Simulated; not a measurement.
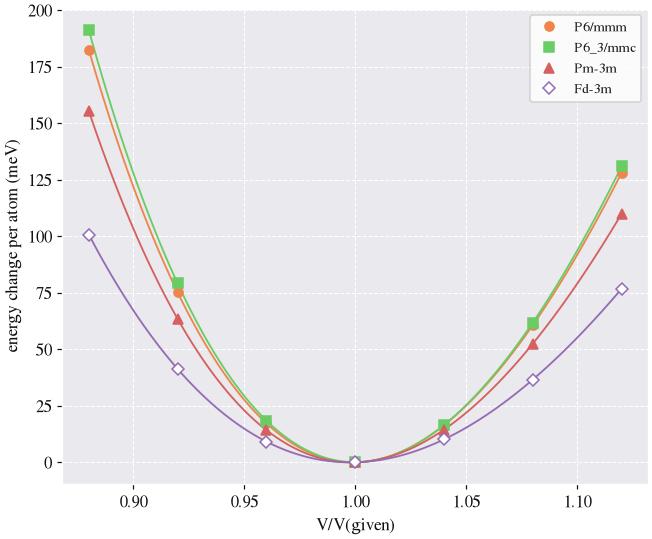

How it was computed, with an electronic-structure code: plane-wave DFT, scalar-relativistic PAW made under PBE with cores redone for the functional, no dispersion; the given relaxed cell is scaled uniformly, energy at zero smearing counts from the unscaled cell, pressure at the given Fermi-Dirac smearing is positive in compression. Level: RPBE, no spin polarisation.

wave cutoff 420 eV; smearing width 0.1 eV.

Caption: Energy change per atom against V/V(given), with one curve for each structure, for Ta. Each energy curve has its own zero, so the curves don't rank the structures.

Settings that differ: P6/mmm: k mesh 9×9×13; P6_3/mmc: k mesh 14×14×7; Pm-3m: k mesh 13×13×13; Fd-3m: k mesh 10×10×10; V(given) differs: P6/mmm 18.99 Å³/atom, P6_3/mmc 19.07 Å³/atom, Pm-3m 21.03 Å³/atom, Fd-3m 29.25 Å³/atom.

The fitted equilibrium volumes, smallest first, are P6/mmm 18.98, P6_3/mmc 19.07, Pm-3m 21.00, Fd-3m 29.18 Å³/atom. The fitted bulk moduli, smallest first, are Fd-3m 66, Pm-3m 137, P6/mmm 177, P6_3/mmc 183 GPa.

Timing: 28 timed runs behind this (RPBE equation of state) took 0.59 to 3.4 s of wall time each (median 1.5 s), on 2 threads of various Arm Neoverse and Intel Xeon processors. The hosts were shared with other jobs. The program was a development build.
